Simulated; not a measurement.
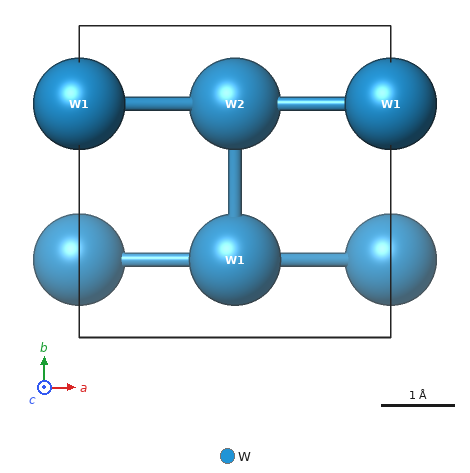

The structure (ball-and-stick view of the cell 2 times as large as that of the calculation, set on its symmetry axes, along the c axis; atoms are numbered from 1 in the order of the input). Near neighbours in the crystal (not all of them lie inside the picture): W has 6 W at 2.23 to 2.27 Å.

## Two runs on W

System: W (2 atoms in the cell).
Method of run 1: DFT, PBE, PAW with the program's default frozen-core files, scalar-relativistic, no spin polarisation.

Text and figures count atoms from 1; the logs count them from 0 in places.

### Input file, run 1
```yaml
crystal:
  lattice:
    - [-2.1556401167, 2.1556401167, 1.1374469498]
    - [2.1556401167, -2.1556401167, 1.1374469498]
    - [2.1556401167, 2.1556401167, -1.1374469498]
  atoms:
    - { symbol: W, position: [-0.375, -0.125, -0.25] }
    - { symbol: W, position: [0.375, 0.125, 0.25] }
kpoints:
  mp_grid: { grid: [16, 16, 16] }
  band_path:
    path:
      - [0.0, 0.0, 0.0]
      - [0.0, 0.0, 0.5]
      - [-0.5, 0.5, 0.5]
      - [0.0, 0.0, 0.0]
      - [0.3196064997, 0.3196064997, -0.3196064997]
      - [-0.3196064997, 0.6803935003, 0.3196064997]
      - [-0.5, 0.5, 0.5]
      - [0.0, 0.0, 0.5]
      - [0.25, 0.25, 0.25]
    npoints: 8
scf:
  occupations: { method: fermi_dirac, width: 0.05 }
hamiltonian:
  xc: pbe
  pseudopotentials: { kind: paw }
output:
  forces: true
  stress: true
  eigenvalues: true
  populations: true
  dos: { projected: true, de: 0.2, e_range: [-14, 8] }
```

Launched with:
```bash
dft run input.yaml --threads 1 --pin off --max-ram 2048MiB --backend cpu --events-out ev --progress --plain --runs-dir out
```

Hardware: 1 thread of Intel Xeon @ 2.90GHz (Ice Lake), 64 GiB of memory available, shared host.

### Output, shortened to warnings, some set-up lines, iterations and results (run 1)
```
Basis set: ecut = 420 eV, 419 PW (Γ), exchange–correlation on 48×48×48 points (8 copies of the dense FFT grid, shifted against one another)
Symmetry: 16 space group operations
k-points: 349 of 4096
Initial density: superposition of atomic densities (neutral atoms: chi_scale 0, normalization atom), corrected by the library's trained network
[...]
SCF iter   1: F=—  HF=-20757.993691 eV  |F-HF|=—  |Δ(HF+E_count)|=         —  Δρ=2.41e-2  dr2=6.68e-2  ethr=1.77e-3  ⟨swp⟩=5.8  Hψ=32150  notcnv=0
SCF iter   2: F=—  HF=-20757.979435 eV  |F-HF|=—  |Δ(HF+E_count)|=   1.43e-2  Δρ=1.44e-2  dr2=2.54e-2  ethr=2.39e-4  ⟨swp⟩=1.7  Hψ=9437  notcnv=0  defer=3
SCF iter   3: F=—  HF=-20757.970151 eV  |F-HF|=—  |Δ(HF+E_count)|=   9.28e-3  Δρ=7.90e-4  dr2=4.64e-5  ethr=9.08e-5  ⟨swp⟩=2.0  Hψ=9722  notcnv=0  defer=3
SCF iter   4: F=—  HF=-20757.970174 eV  |F-HF|=—  |Δ(HF+E_count)|=   2.29e-5  Δρ=1.23e-4  dr2=2.18e-6  ethr=1.66e-7  ⟨swp⟩=2.0  Hψ=10437  notcnv=0  defer=3
SCF iter   5: F=-20757.970174 eV  HF=-20757.970174 eV  |F-HF|=5.46e-11  |Δ(HF+E_count)|=   7.62e-7  Δρ=1.56e-5  dr2=1.37e-8  ethr=7.79e-9  ⟨swp⟩=2.3  Hψ=11120  notcnv=0  …
SCF iter   6: F=-20757.970174 eV  HF=-20757.970174 eV  |F-HF|=2.11e-10  |Δ(HF+E_count)|=   1.29e-9  Δρ=2.79e-6  dr2=4.01e-10  ethr=4.88e-11  ⟨swp⟩=2.9  Hψ=23010  notcnv=0
SCF 1 converged in 6 iterations: F = -20757.970174 eV  dr2 = 4.01e-10
NSCF: frozen V_eff on 65 k-points
SCF converged after 6 iterations
Free energy (F): -20757.970174 eV
Harris-Foulkes:  -20757.970174 eV  (|F-HF|=2.11e-10)
Internal energy: -20757.961973 eV  (E = F + TS)
E sigma→0 (E₀):  -20757.966073 eV
Entropy (-TS):   -0.008200 eV (-4.100 meV/atom)
Fermi energy:    35.148706 eV
--- Per-component energies (eV) ---
  E_band       = 164.200931
  E_kinetic    = 963.816193
  E_local      = -701.798187  (includes V_loc(G=0)·N_el)
  E_nonlocal   = 17.758661
  E_hartree    = 322.393822
  E_xc         = -550.880012
  E_vxc        = -500.244387  (∫ρ·V_xc dr)
  E_paw        = -17134.317397  (= ΣΔE_a)
  E_vpaw       = -260.119242  (= ΣTr[D̂ρ^β])
  E_aug_tail   = -0.000143  (compensation charges beyond the density's cutoff)
  E_ewald      = -3674.934910
  E_smearing   = -0.008200  (= −TS)
  E_closure    = 0.000000  (closes the sum)
  Σ components = -20757.970174   (vs F -20757.970174, Δ=0.00e0)
--- Forces (eV/Å), atoms counted from 1 ---
  atom   1  W      0.00000000     0.00000000     0.00000000
  atom   2  W      0.00000000    -0.00000000     0.00000000
  max |Σ_I F_I| component: 1.21e-17 eV/Å
--- Stress (GPa, compression-positive) ---
      330.525992       0.000000       0.000000
        0.000000     330.525992      -0.000000
        0.000000       0.000000     330.520889
  P = ⅓ Tr σ = 330.5243 GPa (3305.243 kbar)
--- Löwdin populations: 2 sites ---
  site symbol       q [e]
     0      W     13.9422
     1      W     13.9422
  spilling = 0.004130 (of n_electrons = 28.000000)
```

For run 2 the input was changed thus:
```diff
-  pseudopotentials: { kind: paw }
+  pseudopotentials: { kind: all_electron, lapw: { basis_error: 0.001 } }
```

What does this change do to the results?

The total energies belong to different models, so their difference says nothing on which is more stable or more accurate. The pressure goes from 330.52 to 328.53 GPa. The SCF takes 8 iterations against 6. The plane waves at Γ go from 419 to 509. On the same kind of shared host run 2 took about 23 times as long. The two runs start from different initial densities, which also moves the count.

### Output, shortened to warnings, some set-up lines, iterations and results (run 2)
```
Basis set: ecut = 491.8894729516208 eV, 509 PW (Γ), FFT grids on a1+a2, a2, a3, exchange–correlation at level 2
Symmetry: 16 space group operations
k-points: 349 of 4096
Initial density: superposition of atomic densities (chi_scale 0.1, normalization cell)
[...]
SCF iter   1: F=—  HF=-878392.998068 eV  |F-HF|=—  |Δ(HF+E_count)|=         —  Δρ=4.07e-2  dr2=1.20e-1  ethr=1.30e-4  ⟨swp⟩=3.0  Hψ=124331  notcnv=0
SCF iter   2: F=—  HF=-878392.852488 eV  |F-HF|=—  |Δ(HF+E_count)|=   1.46e-1  Δρ=2.59e-2  dr2=6.15e-2  ethr=1.30e-4  ⟨swp⟩=2.0  Hψ=60343  notcnv=0
SCF iter   3: F=—  HF=-878392.823187 eV  |F-HF|=—  |Δ(HF+E_count)|=   2.93e-2  Δρ=1.81e-2  dr2=3.05e-2  ethr=6.68e-5  ⟨swp⟩=2.0  Hψ=57322  notcnv=0
SCF iter   4: F=—  HF=-878392.817702 eV  |F-HF|=—  |Δ(HF+E_count)|=         —  Δρ=8.55e-3  dr2=7.20e-3  ethr=3.31e-5  ⟨swp⟩=2.0  Hψ=57338  notcnv=0
SCF iter   5: F=—  HF=-878392.815852 eV  |F-HF|=—  |Δ(HF+E_count)|=   1.85e-3  Δρ=2.15e-3  dr2=5.96e-4  ethr=6.48e-7  ⟨swp⟩=2.0  Hψ=97196  notcnv=0
SCF iter   6: F=—  HF=-878392.815692 eV  |F-HF|=—  |Δ(HF+E_count)|=   1.60e-4  Δρ=3.01e-4  dr2=1.78e-5  ethr=6.48e-7  ⟨swp⟩=2.0  Hψ=57321  notcnv=0
SCF iter   7: F=—  HF=-878392.815688 eV  |F-HF|=—  |Δ(HF+E_count)|=   3.85e-6  Δρ=4.95e-5  dr2=4.31e-7  ethr=1.94e-8  ⟨swp⟩=2.0  Hψ=57322  notcnv=0
SCF iter   8: F=-878392.815688 eV  HF=-878392.815688 eV  |F-HF|=1.75e-9  |Δ(HF+E_count)|=   6.40e-9  Δρ=1.55e-5  dr2=3.07e-8  ethr=4.69e-10  ⟨swp⟩=2.0  Hψ=57321  notcnv=0
SCF 1 converged in 8 iterations: F = -878392.815688 eV  dr2 = 3.07e-8
NSCF: frozen V_eff on 65 k-points
SCF converged after 8 iterations
Free energy (F): -878392.815688 eV
Harris-Foulkes:  -878392.815688 eV  (|F-HF|=1.75e-9)
Internal energy: -878392.807473 eV  (E = F + TS)
E sigma→0 (E₀):  -878392.811581 eV
Entropy (-TS):   -0.008215 eV (-4.107 meV/atom)
Fermi energy:    44.921507 eV
--- Per-component energies (eV) ---
  E_band       = -9376.892403
  E_kinetic    = 983885.724424
  E_xc         = -17689.806481
  E_electrostatic = -1844588.725416  (all electrons and nuclei)
  E_smearing   = -0.008215  (= −TS)
  E_closure    = 0.000000  (closes the sum)
  E_atoms      = -878381.577246  (free atoms, spherical and without spin; not in F)
  Σ components = -878392.815688   (vs F -878392.815688, Δ=0.00e0)
  Basis errors (estimates in eV, not in F): energy 3.2e-4 per atom: plane waves 2.9e-4 (1.6e-4 summed), levels above the bands 3.6e-171, relativity 2.4e-8, radial functions 3.3e-5, core shells 7.5e-11; eigenvalues (radial functions only) 4.5e-6; not estimated: angular momenta, meshes, grids; target …
--- Forces (eV/Å), atoms counted from 1 ---
  atom   1  W      0.00000000     0.00000000     0.00000000
  atom   2  W      0.00000000     0.00000000     0.00000000
  max |Σ_I F_I| component: 4.77e-18 eV/Å
--- Stress (GPa, compression-positive) ---
      328.562677       0.000000       0.000000
        0.000000     328.562677       0.000000
        0.000000       0.000000     328.458870
  P = ⅓ Tr σ = 328.5281 GPa (3285.281 kbar)
--- Löwdin populations: 2 sites ---
  site symbol       q [e]
     0      W     73.9443
     1      W     73.9443
  spilling = 0.000753 (of n_electrons = 148.000000)
```

### The two runs side by side

```csv
quantity,run 1,run 2
outcome,converged,converged
free energy per atom (eV),−10378.9851,−439196.4078
"energy per atom, smearing taken to zero (eV)",−10378.9830,−439196.4058
pressure (GPa),330.52,328.53
largest force (eV/Å),0.000,0.000
SCF iterations,6,8
irreducible k-points,349,349
plane waves at Γ,419,509
wall time (shared host),9.9 s,3.8 min
```

For both runs: Spin–orbit coupling is left out, which matters for W. For run 1: The cell is under a pressure of 331 GPa at this level, so it is not at its equilibrium volume. For run 2: The cell is under a pressure of 329 GPa at this level, so it is not at its equilibrium volume.
